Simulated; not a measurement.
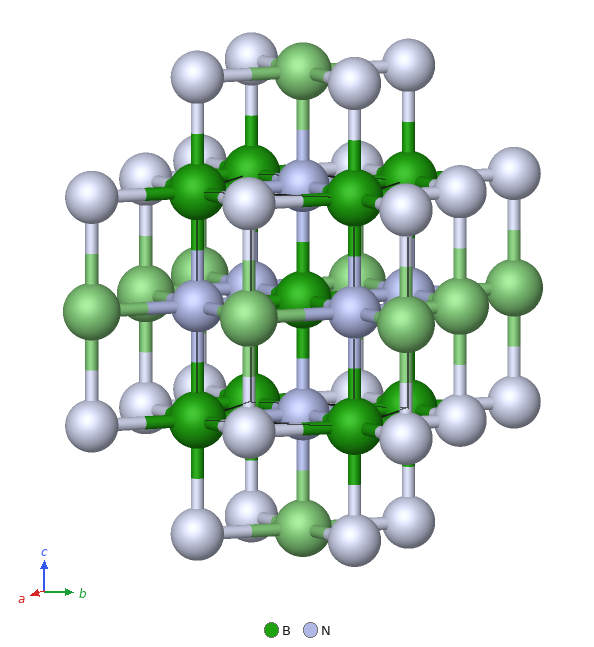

We look at a ball-and-stick model of the crystal slightly off an axis. The lines enclose the conventional unit cell; boundary atoms appear with their images. The first bonded neighbours in the surrounding cells are also shown, in fainter colours.

BN, space group I4/mmm (No. 139), a = 2.523 Å, b = 2.523 Å, c = 3.492 Å, α = 90.00°, β = 90.00°, γ = 90.00°. The structure was taken from a structure type filled with these elements by a generator (whether the compound takes this form wasn't checked). The cell was then strained or its atoms displaced on purpose. The program was used for an electronic-structure calculation on it.

This one geometry was computed with an electronic-structure code (DFT, plane waves, PAW) at three levels of theory: r2SCAN, HSE06 and PBE. It was relaxed with r2SCAN and then strained.

> Which level gives the highest pressure at this volume, and what does that say about its equilibrium volume?

Highest: PBE (-11.5 GPa), which points to the largest equilibrium volume. Lowest, with the smallest volume: HSE06 (-23.8 GPa). Levels within 0.5 GPa of each other can't be told apart.

> How does the band gap change with the level of theory?

PBE: a gap of 0.56 eV, indirect; r2SCAN: a gap of 0.67 eV, indirect; HSE06: a gap of 1.48 eV, indirect.

> Collect the results in a table.

| level | cutoff (eV) | k-mesh of the run's cell | gap (eV) | pressure (GPa) |
| --- | --- | --- | --- | --- |
| r2SCAN | 500 | 12×12×12 | 0.67 | -15.5 |
| HSE06 | 420 | 8×8×8 | 1.48 | -23.8 |
| PBE | 420 | 12×12×12 | 0.56 | -11.5 |

Gaps are taken on the k-mesh, the band path or extra points of each run.

Wall times with 2 atoms in the input: PBE single point, 0.86 s; r2SCAN single point, 1.7 s; HSE06 single point, 18 s. They ran on 4 threads of Arm Neoverse N1. Launch command: `dft run input.yaml --threads 4 --pin off --max-ram 3686MiB --backend cpu --events-out ev --progress --plain --runs-dir out`. Each time covers all that its run computed. The hosts were shared, so the times are rough. The program was a development build.
